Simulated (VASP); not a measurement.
# Geometry relaxation, with input and output: Ti (part 3 of 5)

Continued. System: Ti (3 atoms in the cell). Method: Kohn-Sham DFT of a periodic cell, PBEsol, VASP PAW PBE potentials, recommended, no spin polarisation (VASP 6.6.1); cutoff 600 eV, 6×6×4 k-mesh, Gaussian smearing of 0.1 eV. The structure was made by swapping elements on the sites of another compound; it need not be a known phase. It belongs to a series of runs on one base structure; here: trigonal selenium type (P3_121, No. 152).

Geometry of the input (Å; fractional positions):
```
3.7565  0.0000  0.0000
-1.8782  3.2532  0.0000
0.0000  0.0000  4.2619
Ti 0.2254  0.0000  0.3333
Ti -0.0000  0.2254  0.6667
Ti 0.7746  0.7746  0.0000
```

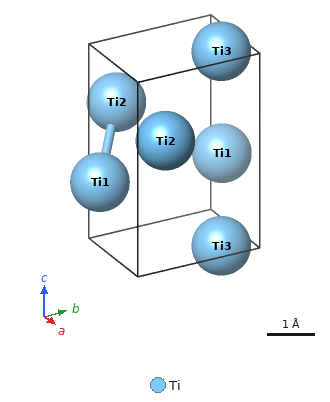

Fig. 1: The starting structure (ball-and-stick view of the cell of the calculation, seen slightly off an axis; atoms are numbered from 1 in the order of the input).

**Parts of OUTCAR, continued**
```
  Cartesian coordinates                     Fractional coordinates (reciprocal lattice)
     0.044367627  0.025615662  0.000000000     0.166666667  0.000000000  0.000000000
     0.000000000  0.051231323  0.000000000     0.000000000  0.166666667  0.000000000
     0.000000000  0.000000000  0.058659742     0.000000000  0.000000000  0.250000000

  Length of vectors
     0.051231323  0.051231323  0.058659742

  Shift w.r.t. Gamma in fractional coordinates (k-lattice)
     0.000000000  0.000000000  0.000000000

 Subroutine IBZKPT returns following result:
 ===========================================

 Found     24 irreducible k-points:

 Following reciprocal coordinates:
            Coordinates               Weight
  0.000000  0.000000  0.000000      1.000000
  0.166667  0.000000  0.000000      6.000000
  0.333333  0.000000  0.000000      6.000000
  0.500000  0.000000  0.000000      3.000000
  0.166667  0.166667  0.000000      6.000000
  0.333333  0.166667  0.000000     12.000000
  0.333333  0.333333  0.000000      2.000000
  0.000000  0.000000  0.250000      2.000000
  0.166667  0.000000  0.250000      6.000000
  0.000000  0.166667  0.250000      6.000000
  0.333333  0.000000  0.250000      6.000000
  0.000000  0.333333  0.250000      6.000000
  0.500000  0.000000  0.250000      6.000000
  0.166667  0.166667  0.250000     12.000000
  0.333333  0.166667  0.250000     12.000000
 -0.166667  0.500000  0.250000     12.000000
  0.333333  0.333333  0.250000      4.000000
  0.000000  0.000000  0.500000      1.000000
  0.166667  0.000000  0.500000      6.000000
  0.333333  0.000000  0.500000      6.000000
  0.500000  0.000000  0.500000      3.000000
  0.166667  0.166667  0.500000      6.000000
  0.333333  0.166667  0.500000     12.000000
  0.333333  0.333333  0.500000      2.000000
   k-points           NKPTS =     24   k-points in BZ     NKDIM =     24   number of bands    NBANDS=     22
   number of dos      NEDOS =    301   number of ions     NIONS =      3
   total plane-waves  NPLWV =  32400
   dimension x,y,z NGX =    30 NGY =   30 NGZ =   36
   dimension x,y,z NGXF=    60 NGYF=   60 NGZF=   72
   ions per type =               3
   NGX,Y,Z   is equivalent  to a cutoff of  13.28, 13.28, 14.04 a.u.
   NGXF,Y,Z  is equivalent  to a cutoff of  26.55, 26.55, 28.09 a.u.
 SYSTEM =  Ti
   PREC   = accura    normal or accurate (medium, high low for compatibility)
   ISTART =      0    job   : 0-new  1-cont  2-samecut
   ICHARG =      2    charge: 1-file 2-atom 10-const
   ISPIN  =      1    spin polarized calculation?
   LNONCOLLINEAR =      F non collinear calculations
   LSORBIT =      F    spin-orbit coupling
   LASPH  =      T    aspherical Exc in radial PAW
   ENCUT  =  600.0 eV  44.10 Ry    6.64 a.u.   7.50  7.50  8.51*2*pi/ulx,y,z
   NELM   =    100;   NELMIN=  2; NELMDL= -5     # of ELM steps
   EDIFF  = 0.1E-05   stopping-criterion for ELM
   LREAL  =      F    real-space projection
   EDIFFG = -.4E-01   stopping-criterion for IOM
   NSW    =     90    number of steps for IOM
   IBRION =      2    ionic relax: 0-MD 1-quasi-New 2-CG
   NFREE  =      1    steps in history (QN), initial steepest desc. (CG)
   ISIF   =      3    stress and relaxation
   ISYM   =      2    0-nonsym 1-usesym 2-fastsym
   POTIM  = 0.5000    time-step for ionic-motion
   TEBEG  =    0.0;   TEEND  =   0.0 temperature during run
   PSTRESS=    0.0 pullay stress
   NELECT =      36.0000    total number of electrons
   NUPDOWN=      -1.0000    fix difference up-down
   EMIN   =  10.00;   EMAX   =-10.00  energy-range for DOS
   EFERMI =   0.00;   METHOD = LEGACY
   ISMEAR =     0;   SIGMA  =   0.10  broadening in eV -4-tet -1-fermi 0-gaus
   EFERMI_NEDOS =   21; number of points for ismear=-14 and -15
   IALGO  =     38    algorithm
   IMIX   =      4    mixing-type and parameters
     AMIX     =   0.40;   BMIX     =  1.00
     AMIX_MAG =   1.60;   BMIX_MAG =  1.00
  volume/ion in A,a.u.               =      17.36       117.16
  Fermi-wavevector in a.u.,A,eV,Ry     =   1.447473  2.735327 28.506628  2.095178
  Thomas-Fermi vector in A             =   2.565424
   LORBIT       =      0    0 simple, 1 ext, 2 COOP (PROOUT), +10 PAW based schemes
   GGA     = PS    functional components
   LHFCALC =     F    Hartree Fock is set to
   AEXX    =    0.0000 exact exchange contribution
   IVDW    =     0    specifies the selected vdW correction
   LEPSILON=     F    determine dielectric tensor
   LRPA    =     F    only Hartree local field effects (RPA)
 conjugate gradient relaxation of ions
 non-spin polarized calculation
 Gauss-broadening in eV      SIGMA  =   0.10
  energy-cutoff  :      600.00
  volume of cell :       52.08
 maximum number of plane-waves:      1763
 NGX is ok and might be reduce to    30
   NGX = 15   NGY = 15   NGZ = 17

--------------------------------------- Ionic step        1  -------------------------------------------

 number of electron      35.9999996 magnetization

 Free energy of the ion-electron system (eV)
  ---------------------------------------------------
  ext. energy  EPLUGINS =         0.00000000
  ---------------------------------------------------
  free energy    TOTEN  =       -20.69719666 eV

  energy without entropy =      -20.68257873  energy(sigma->0) =      -20.68988769

------------------------ aborting loop because EDIFF is reached ----------------------------------------

  FORCE on cell =-STRESS in cart. coord.  units (eV):
  Direction    XX          YY          ZZ          XY          YZ          ZX
  --------------------------------------------------------------------------------------
  -------------------------------------------------------------------------------------
  Total        1.1512002      1.1512002      0.8920442     -0.0000000     -0.0000000     -0.0000000
  in kB       35.4132547     35.4132547     27.4410910     -0.0000000     -0.0000000     -0.0000000
  external PRESSURE =      32.7558668 kB  Pullay stress =       0.0000000 kB

 VOLUME and BASIS-vectors are now :
 -----------------------------------------------------------------------------
  energy-cutoff  :      600.00
  volume of cell :       52.08
      direct lattice vectors                 reciprocal lattice vectors
     3.756492672  0.000000000  0.000000000     0.266205764  0.153693969  0.000000000
    -1.878246336  3.253218083  0.000000000     0.000000000  0.307387939  0.000000000
     0.000000000  0.000000000  4.261866684     0.000000000  0.000000000  0.234638968

 POSITION                                       TOTAL-FORCE (eV/Angst)
 -----------------------------------------------------------------------------------
      0.84671      0.00000      1.42062         2.530929     -0.000000     -0.000000
     -0.42336      0.73328      2.84124        -1.265464      2.191849      0.000000
      1.45489      2.51994      0.00000        -1.265464     -2.191849      0.000000
 -----------------------------------------------------------------------------------
    total drift:                                0.000000     -0.000000      0.000000

  FREE ENERGIE OF THE ION-ELECTRON SYSTEM (eV)
  ---------------------------------------------------
  free  energy   TOTEN  =       -20.6971966561 eV

  energy  without entropy=      -20.6825787262  energy(sigma->0) =      -20.68988769

--------------------------------------- Ionic step        2  -------------------------------------------

 number of electron      36.0000010 magnetization

------------------------ aborting loop because EDIFF is reached ----------------------------------------

  FORCE on cell =-STRESS in cart. coord.  units (eV):
  Direction    XX          YY          ZZ          XY          YZ          ZX
  --------------------------------------------------------------------------------------
  -------------------------------------------------------------------------------------
  Total       -0.7317153     -0.7317153     -0.4708819      0.0000000      0.0000000     -0.0000000
  in kB      -21.3913863    -21.3913863    -13.7660333      0.0000000      0.0000000     -0.0000000
  external PRESSURE =     -18.8496020 kB  Pullay stress =       0.0000000 kB

 VOLUME and BASIS-vectors are now :
 -----------------------------------------------------------------------------
  energy-cutoff  :      600.00
  volume of cell :       54.80
      direct lattice vectors                 reciprocal lattice vectors
     3.826034056 -0.000000000 -0.000000000     0.261367250  0.150900452  0.000000000
    -1.913017028  3.313442688 -0.000000000     0.000000000  0.301800904  0.000000000
     0.000000000 -0.000000000  4.323002565     0.000000000  0.000000000  0.231320705

 POSITION                                       TOTAL-FORCE (eV/Angst)
 -----------------------------------------------------------------------------------
     -0.92627      3.31344      1.44100         2.232615     -0.000000     -0.000000
     -0.49337      0.85455      2.88200        -1.116307      1.933501     -0.000000
      1.41964      2.45889     -0.00000        -1.116307     -1.933501      0.000000
 -----------------------------------------------------------------------------------
    total drift:                               -0.000000     -0.000000      0.000000

  FREE ENERGIE OF THE ION-ELECTRON SYSTEM (eV)
  ---------------------------------------------------
  free  energy   TOTEN  =       -21.4958102622 eV

  energy  without entropy=      -21.4632092938  energy(sigma->0) =      -21.47950978

--------------------------------------- Ionic step        3  -------------------------------------------

 number of electron      35.9999994 magnetization

------------------------ aborting loop because EDIFF is reached ----------------------------------------

  FORCE on cell =-STRESS in cart. coord.  units (eV):
  Direction    XX          YY          ZZ          XY          YZ          ZX
  --------------------------------------------------------------------------------------
  -------------------------------------------------------------------------------------
  Total       -3.9991372     -3.9991372     -6.3275623      0.0000000      0.0000000     -0.0000000
  in kB     -100.8560670   -100.8560670   -159.5776857      0.0000000      0.0000000     -0.0000000
  external PRESSURE =    -120.4299399 kB  Pullay stress =       0.0000000 kB

 VOLUME and BASIS-vectors are now :
 -----------------------------------------------------------------------------
  energy-cutoff  :      600.00
  volume of cell :       63.53
      direct lattice vectors                 reciprocal lattice vectors
     4.034658207 -0.000000000 -0.000000000     0.247852469  0.143097690  0.000000000
    -2.017329104  3.494116503 -0.000000000     0.000000000  0.286195380  0.000000000
     0.000000000 -0.000000000  4.506410207     0.000000000  0.000000000  0.221906119

 POSITION                                       TOTAL-FORCE (eV/Angst)
 -----------------------------------------------------------------------------------
      1.42682     -0.00000      1.50214        -0.225503      0.000000      0.000000
      3.32125      1.23566      3.00427         0.112751     -0.195291      0.000000
      1.30392      2.25845      4.50641         0.112751      0.195291     -0.000000
 -----------------------------------------------------------------------------------
    total drift:                                0.000000     -0.000000     -0.000000

  FREE ENERGIE OF THE ION-ELECTRON SYSTEM (eV)
  ---------------------------------------------------
  free  energy   TOTEN  =       -22.0981091186 eV

  energy  without entropy=      -22.0631028018  energy(sigma->0) =      -22.08060596

 E-fermi :  10.0119     XC(G=0): -12.5789     alpha+bet :-19.7389

 val. band max:        9.9832060815   @ k =   0.3333   0.3333   0.0000
 cond. band min:      10.1435046125   @ k =   0.0000   0.0000   0.5000
 fundamental gap:      0.1602985311
 Fermi energy:        10.0118594042

 k-point     1 :       0.0000    0.0000    0.0000
  band No.  band energies     occupation
      1     -46.0553      2.00000
      2     -45.8553      2.00000
      3     -45.8553      2.00000
      4     -22.5067      2.00000
      5     -22.4070      2.00000
      6     -22.4070      2.00000
      7     -22.2991      2.00000
      8     -21.7553      2.00000
      9     -21.7553      2.00000
     10     -20.8817      2.00000
     11     -20.8817      2.00000
     12     -20.8259      2.00000
     13       4.0039      2.00000
     14       8.4108      2.00000
     15       8.4108      2.00000
     16       9.0704      2.00000
     17       9.1332      2.00000
     18       9.1332      2.00000
     19       9.1373      2.00000
     20       9.3130      2.00000
     21      11.2792      0.00000
     22      11.2792      0.00000

 k-point     2 :       0.1667    0.0000    0.0000
  band No.  band energies     occupation
      1     -46.0406      2.00000
      2     -45.8652      2.00000
      3     -45.8610      2.00000
      4     -22.5898      2.00000
      5     -22.4884      2.00000
      6     -22.2740      2.00000
      7     -22.1695      2.00000
      8     -21.8366      2.00000
      9     -21.7736      2.00000
     10     -20.8796      2.00000
     11     -20.8787      2.00000
     12     -20.8300      2.00000
     13       4.3347      2.00000
     14       8.1170      2.00000
     15       8.2931      2.00000
     16       8.7321      2.00000
     17       8.8833      2.00000
     18       9.1980      2.00000
     19       9.2745      2.00000
     20       9.7338      1.99992
     21      10.9975      0.00000
     22      11.5217      0.00000

 k-point     3 :       0.3333    0.0000    0.0000
  band No.  band energies     occupation
      1     -46.0020      2.00000
      2     -45.8945      2.00000
      3     -45.8710      2.00000
      4     -22.6639      2.00000
      5     -22.4770      2.00000
      6     -22.1386      2.00000
      7     -22.0294      2.00000
      8     -21.9977      2.00000
      9     -21.8281      2.00000
     10     -20.8753      2.00000
     11     -20.8703      2.00000
     12     -20.8406      2.00000
     13       5.2487      2.00000
     14       7.4410      2.00000
     15       7.7120      2.00000
     16       8.6935      2.00000
     17       8.9835      2.00000
     18       9.0246      2.00000
     19       9.1393      2.00000
     20      10.3006      0.00004
     21      10.5064      0.00000
     22      12.2168      0.00000

 k-point     4 :       0.5000    0.0000    0.0000
  band No.  band energies     occupation
      1     -45.9655      2.00000
      2     -45.9261      2.00000
      3     -45.8754      2.00000
      4     -22.6943      2.00000
      5     -22.3556      2.00000
      6     -22.2690      2.00000
      7     -21.9862      2.00000
      8     -21.9383      2.00000
      9     -21.8925      2.00000
     10     -20.8731      2.00000
     11     -20.8616      2.00000
     12     -20.8503      2.00000
     13       6.4988      2.00000
     14       6.5279      2.00000
     15       7.1538      2.00000
     16       8.6995      2.00000
     17       8.9456      2.00000
     18       9.0584      2.00000
     19       9.3490      2.00000
     20       9.7554      1.99971
     21      10.9248      0.00000
     22      13.2206      0.00000

 k-point     5 :       0.1667    0.1667    0.0000
  band No.  band energies     occupation
      1     -46.0138      2.00000
      2     -45.8802      2.00000
      3     -45.8731      2.00000
      4     -22.6165      2.00000
      5     -22.5335      2.00000
      6     -22.1555      2.00000
      7     -22.0517      2.00000
      8     -21.9714      2.00000
      9     -21.8054      2.00000
     10     -20.8756      2.00000
     11     -20.8738      2.00000
     12     -20.8373      2.00000
     13       4.9529      2.00000
     14       7.7447      2.00000
     15       7.7467      2.00000
     16       8.7237      2.00000
     17       8.7844      2.00000
     18       9.1451      2.00000
     19       9.6854      2.00000
     20       9.8083      1.99600
     21      10.5530      0.00000
     22      11.9663      0.00000

 [... the levels of 18 k-points are left out ...]

 k-point    24 :       0.3333    0.3333    0.5000
  band No.  band energies     occupation
      1     -45.3515      2.00000
      2     -45.3515      2.00000
      3     -45.3282      2.00000
      4     -23.6545      2.00000
      5     -23.6545      2.00000
      6     -23.6287      2.00000
      7     -21.9032      2.00000
      8     -21.9005      2.00000
      9     -21.9005      2.00000
     10     -21.6651      2.00000
     11     -21.6651      2.00000
     12     -21.6098      2.00000
     13       7.4784      2.00000
     14       7.4784      2.00000
     15       7.5433      2.00000
     16       9.4213      2.00000
     17       9.4213      2.00000
     18       9.4374      2.00000
     19      11.2846      0.00000
     20      11.3722      0.00000
     21      11.3722      0.00000
     22      12.6647      0.00000

[... ionic steps 4 to 28 ...]

--------------------------------------- Ionic step       29  -------------------------------------------

 number of electron      35.9999979 magnetization

------------------------ aborting loop because EDIFF is reached ----------------------------------------
```

The PBEsol cell relaxation behind this (3 atoms in its input) took 10 min of wall time on one MPI rank of AMD EPYC 9R14 (Zen 4). Command: `mpirun -np 1 vasp_std > vasp.out`. The host was shared with other jobs, which can slow a run.
